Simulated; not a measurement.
Field-gradient calculation of SrVO$_{3}$ (part 2 of 2)

SrVO$_{3}$ (5 atoms in the cell); DFT, r2SCAN, plane-wave PAW, default files, scalar-relativistic, spin-polarised; cutoff 500 eV, 9×9×9 k-mesh, Fermi–Dirac smearing of 0.05 eV, collinear spins. It belongs to a series of runs on one base structure; here: functional r2SCAN at the relaxed positions.

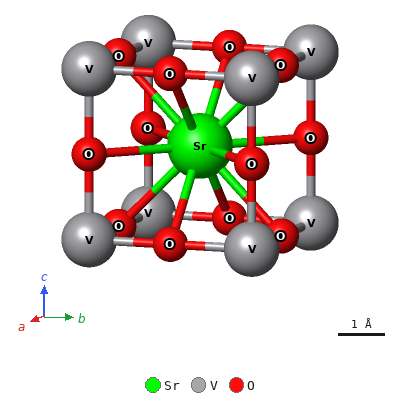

Fig. 1: The structure (ball-and-stick view of the cell of the calculation, seen slightly off an axis).

## File populations.tsv
```
# site	symbol	l	j	q_up	q_dn
# orbitals = lowdin
# n_electrons = 41.000000
# spilling = 0.007521
0	Sr	0_4S	-	0.977934	0.977596
0	Sr	0_5S	-	0.154671	0.154734
0	Sr	1_4P	-	2.988329	2.988391
1	V	0_3S	-	0.992001	0.992070
1	V	0_4S	-	0.210757	0.204849
1	V	1_3P	-	2.993770	2.994046
1	V	2_3D	-	2.202442	1.119668
2	O	0_2S	-	0.900185	0.900920
2	O	1_2P	-	2.538693	2.573664
3	O	0_2S	-	0.900185	0.900920
3	O	1_2P	-	2.538693	2.573664
4	O	0_2S	-	0.900185	0.900920
4	O	1_2P	-	2.538693	2.573664
```

## File rho_z.tsv
```
# z_ang	rho[e/angstrom^3]	rho_spin[e/angstrom^3]
# format = dft-planar-average/11
# lattice	3.840900000	0.000000000	0.000000000
# lattice	0.000000000	3.840900000	0.000000000
# lattice	0.000000000	0.000000000	3.840900000
# sites	5
# site	38	1.920450000	1.920450000	1.920450000
# site	23	0.000000000	0.000000000	0.000000000
# site	8	1.920450000	0.000000000	0.000000000
# site	8	0.000000000	1.920450000	0.000000000
# site	8	0.000000000	0.000000000	1.920450000
0.000000	1.803894e0	5.690452e-2
0.128030	1.698714e0	5.771506e-2
0.256060	1.413044e0	5.640401e-2
0.384090	1.035645e0	4.773628e-2
0.512120	6.820415e-1	3.336948e-2
0.640150	4.303874e-1	1.994825e-2
0.768180	2.892547e-1	1.164219e-2
0.896210	2.317010e-1	7.201039e-3
1.024240	2.339931e-1	4.264050e-3
1.152270	2.849702e-1	2.256753e-3
1.280300	3.795043e-1	8.326762e-4
1.408330	5.092687e-1	-3.455366e-4
1.536360	6.550452e-1	-1.395169e-3
1.664390	7.852433e-1	-2.067272e-3
1.792420	8.719987e-1	-2.154799e-3
1.920450	9.017978e-1	-2.059734e-3
2.048480	8.719987e-1	-2.154799e-3
2.176510	7.852433e-1	-2.067272e-3
2.304540	6.550452e-1	-1.395169e-3
2.432570	5.092687e-1	-3.455366e-4
2.560600	3.795043e-1	8.326762e-4
2.688630	2.849702e-1	2.256753e-3
2.816660	2.339931e-1	4.264050e-3
2.944690	2.317010e-1	7.201039e-3
3.072720	2.892547e-1	1.164219e-2
3.200750	4.303874e-1	1.994825e-2
3.328780	6.820415e-1	3.336948e-2
3.456810	1.035645e0	4.773628e-2
3.584840	1.413044e0	5.640401e-2
3.712870	1.698714e0	5.771506e-2
```

## File v_z.tsv
```
# z_ang	v_es[eV]	v_tot_up[eV]	v_tot_dn[eV]
# format = dft-planar-average/11
# xc	r2scan
# density_cutoff_ev	2000
# datasets	Sr=:simpson_from_first_knot:soft:shift=0	V=:simpson_from_first_knot:soft:shift=0	O=:simpson_from_first_knot:soft:shift=0
# lattice	3.840900000	0.000000000	0.000000000
# lattice	0.000000000	3.840900000	0.000000000
# lattice	0.000000000	0.000000000	3.840900000
# sites	5
# site	38	1.920450000	1.920450000	1.920450000
# site	23	0.000000000	0.000000000	0.000000000
# site	8	1.920450000	0.000000000	0.000000000
# site	8	0.000000000	1.920450000	0.000000000
# site	8	0.000000000	0.000000000	1.920450000
0.000000	-5.409908e-1	-1.632340e1	-1.629151e1
0.128030	-5.235007e-2	-1.568488e1	-1.562599e1
0.256060	1.304955e0	-1.388893e1	-1.364057e1
0.384090	3.319622e0	-1.083563e1	-1.048049e1
0.512120	5.791255e0	-6.983247e0	-6.582512e0
0.640150	8.380763e0	-2.810568e0	-2.533461e0
0.768180	1.005130e1	5.779641e-2	3.962676e-1
0.896210	1.072306e1	1.423572e0	1.670787e0
1.024240	1.068028e1	1.580619e0	1.596592e0
1.152270	9.768202e0	1.964322e-1	2.195802e-1
1.280300	7.686448e0	-2.701550e0	-2.741828e0
1.408330	4.400012e0	-7.008958e0	-7.026064e0
1.536360	7.307813e-1	-1.157358e1	-1.160528e1
1.664390	-2.619729e0	-1.564117e1	-1.565919e1
1.792420	-4.967498e0	-1.836539e1	-1.839275e1
1.920450	-5.818369e0	-1.934281e1	-1.935529e1
2.048480	-4.967498e0	-1.836539e1	-1.839275e1
2.176510	-2.619729e0	-1.564117e1	-1.565919e1
2.304540	7.307813e-1	-1.157358e1	-1.160528e1
2.432570	4.400012e0	-7.008958e0	-7.026064e0
2.560600	7.686448e0	-2.701550e0	-2.741828e0
2.688630	9.768202e0	1.964322e-1	2.195802e-1
2.816660	1.068028e1	1.580619e0	1.596592e0
2.944690	1.072306e1	1.423572e0	1.670787e0
3.072720	1.005130e1	5.779641e-2	3.962676e-1
3.200750	8.380763e0	-2.810568e0	-2.533461e0
3.328780	5.791255e0	-6.983247e0	-6.582512e0
3.456810	3.319622e0	-1.083563e1	-1.048049e1
3.584840	1.304955e0	-1.388893e1	-1.364057e1
3.712870	-5.235007e-2	-1.568488e1	-1.562599e1
```

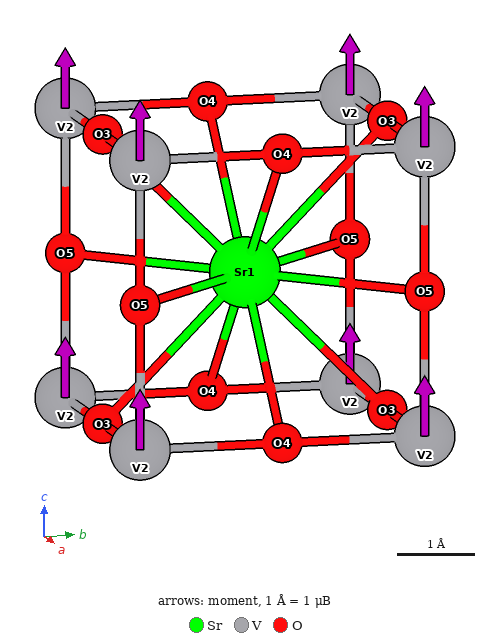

Fig. 2: Magnetic moments of the sites as pink arrows (ball-and-stick view of the cell of the calculation, seen slightly off an axis; atoms are numbered from 1 in the order of the input); small moments hardly show. The run is collinear, so the axis drawn is arbitrary. Site moments: V2 (0.82 μB). They are counted near the atoms and needn't add up to the moment of the cell.

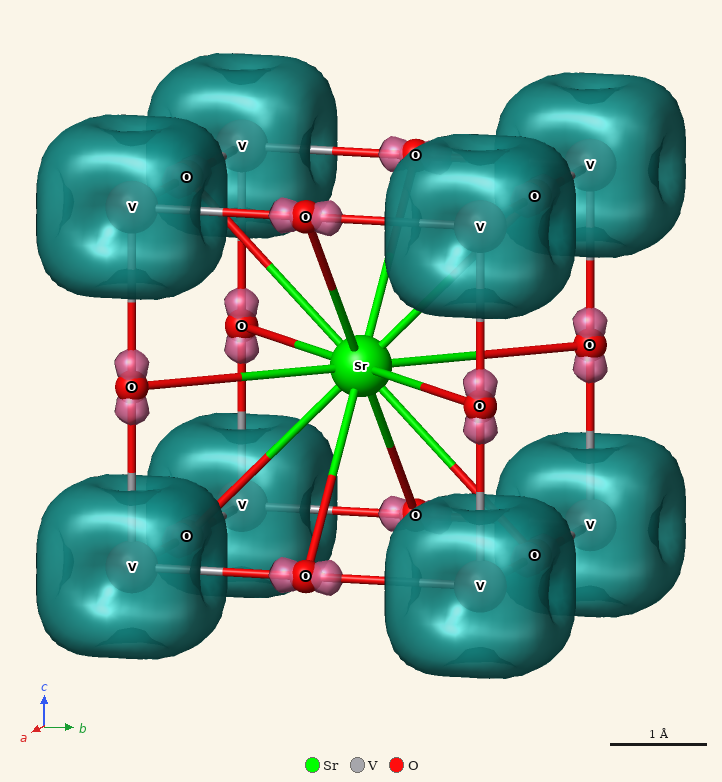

Fig. 3: Isosurfaces of the magnetisation density (up minus down) at +0.04 (teal) and −0.04 e/Å³ (pink), seen slightly off an axis. Sticks mark near contacts. The outline is the cell set on symmetry axes. The cell of the calculation (5 atoms) carries 1.0 μB net. The fields are those of the smooth PAW valence density.

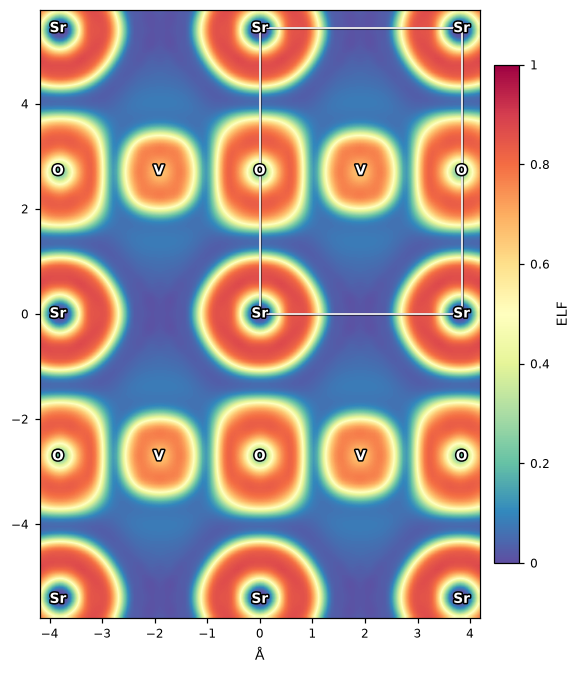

Fig. 4: Electron localisation function on the (011̄) plane of the conventional cell. V–O (1.92 Å): the ELF is about 0.20 at the midpoint (a polar contact without a shared pair, in a metal). Sr–O (2.72 Å): the ELF is about 0.05 at the midpoint; no shared pair; the contact is polar. The strong features right at Sr and V lie inside the PAW spheres (semicore, d or f shells) and say nothing about bonding.

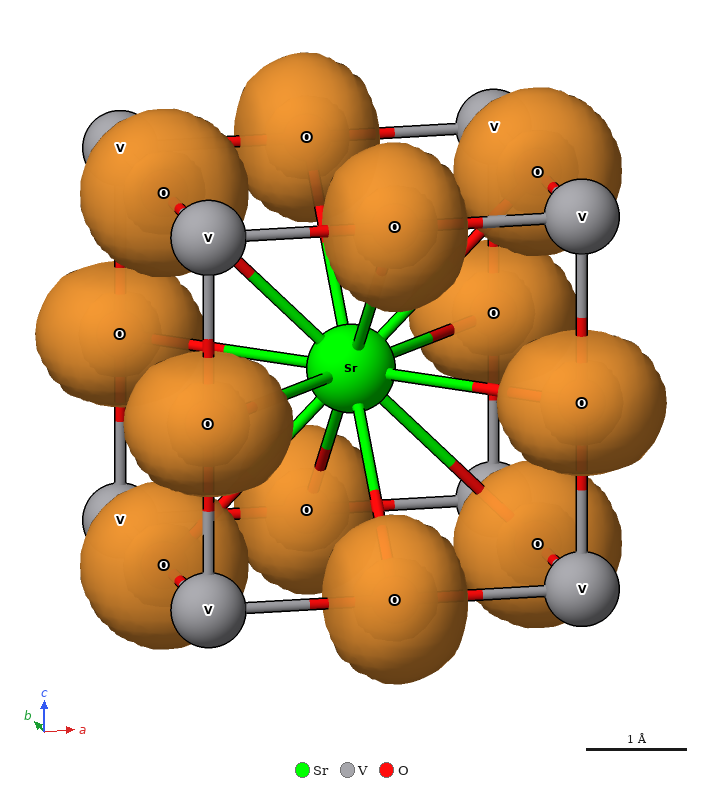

Fig. 5: Isosurface of the ELF at 0.75 (orange), seen slightly off an axis. Only the valence region is drawn (cores and ρ < 0.01 e/Å³ removed). Sticks mark near contacts. The outline is the cell set on symmetry axes. Profiles from the grid: V–O (1.92 Å): the ELF is about 0.20 at the midpoint; no shared pair; the contact is polar. Sr–O (2.72 Å): the ELF is about 0.05 at the midpoint (a polar contact without a shared pair, in a metal).

The run was set up as follows.

## Input file
```yaml
crystal:
  lattice:
    - [3.8409, 0.0, 0.0]
    - [0.0, 3.8409, 0.0]
    - [0.0, 0.0, 3.8409]
  atoms:
    - { symbol: Sr, position: [0.5, 0.5, 0.5] }
    - { symbol: V, position: [0.0, 0.0, 0.0], spin: 1.0 }
    - { symbol: O, position: [0.5, 0.0, 0.0] }
    - { symbol: O, position: [0.0, 0.5, 0.0] }
    - { symbol: O, position: [0.0, 0.0, 0.5] }
magnetization:
  spin_polarized: true
kpoints:
  mp_grid: { grid: [9, 9, 9] }
scf:
  occupations: { method: fermi_dirac, width: 0.05 }
hamiltonian:
  xc: r2scan
  pseudopotentials: { kind: paw }
output:
  forces: true
  stress: true
  populations: true
  efg:
    quadrupole_moments_barn: { Sr: 0.305, V: -0.052, O: -0.02558 }
    contact_densities: true
  write_density: true
  write_potential: true
  elf: true
  volumetric_format: npy
```

Launched with:
```bash
dft run input.yaml --threads 1 --pin off --max-ram 3072MiB --backend cpu --events-out ev --progress --plain --runs-dir out
```

## Key numbers

```csv
quantity,value
outcome,converged
space group (tolerance 0.01 Å),Pm-3m (221)
electrons treated,41
free energy,−8185.3312 eV
Fermi energy,12.286 eV
net moment of the cell,0.99 μB
integrated absolute moment,1.16 μB
pressure,−0.03 GPa
field gradient V_zz (10²¹ V/m²),"Sr 0.0000, V 0.0000, O 3.63, O 3.63, O 3.63"
largest force (length of the vector),under 0.001 eV/Å
hardware,"1 thread of Arm Neoverse N1, 54 GiB of memory available, shared host"
wall time,63 s
peak memory,0.58 GiB
```

Warnings of the run: the field gradients leave out spin–orbit coupling; the state was not tested for a lower one.
